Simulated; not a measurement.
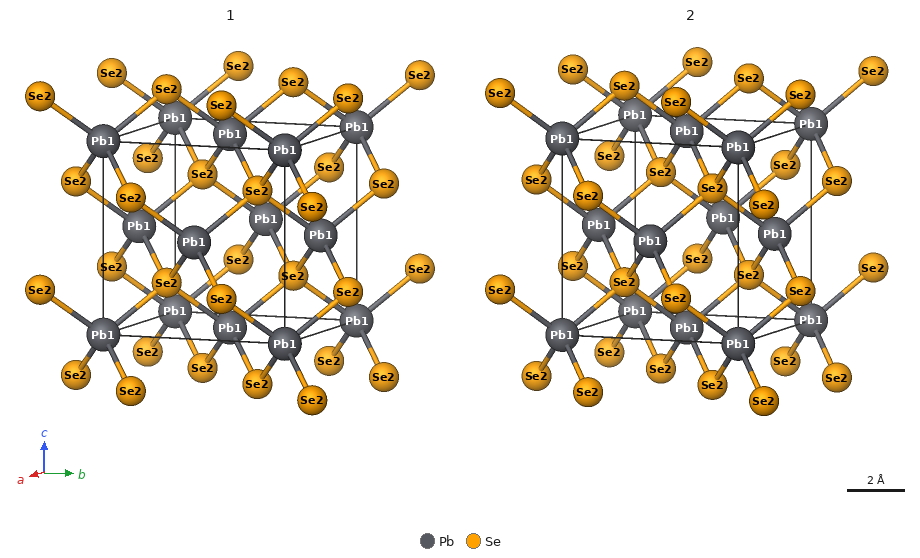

Two geometries of solid PbSe (a generated structure, set up in F-43m): one is the relaxed structure, the other was perturbed away from it. A ball-and-stick model of the conventional cell (4 times the calculation's cell), seen slightly off an axis. Lengths and directions refer to the drawn axes.

The calculation used an electronic-structure code, DFT, PBE, PAW with the program's default frozen-core files, scalar-relativistic. Settings: plane-wave cutoff 420 eV; k-point mesh 11 × 11 × 11; occupations fermi dirac; smearing width 0.08 eV; no spin polarisation.

Q: Which one is perturbed?

A: Structure 2 is the perturbed one. The cell is strained by −3.0 % along b and +1.5 % across it (volume 0.0 %), the atoms keeping their fractional coordinates. No relaxation follows. The energy changes by less than 1 meV per atom. The pressure goes from 0.0 to −0.1 GPa. The principal stresses (compression positive) are 0.0 GPa along b and −0.1 GPa across it. All forces vanish by symmetry. The space group (tolerance 0.01 Å) goes from F-43m (No. 216) to I-4m2 (No. 119).

Of two timed runs behind this (inputs of 2 atoms), the shorter took 11 s of wall time and the longer 36 s, on one thread (processor not recorded). Launch command: `dft run input.yaml --threads 1 --pin off --max-ram 2048MiB --backend cpu --events-out ev --progress --plain --runs-dir out`. The program was a development build.
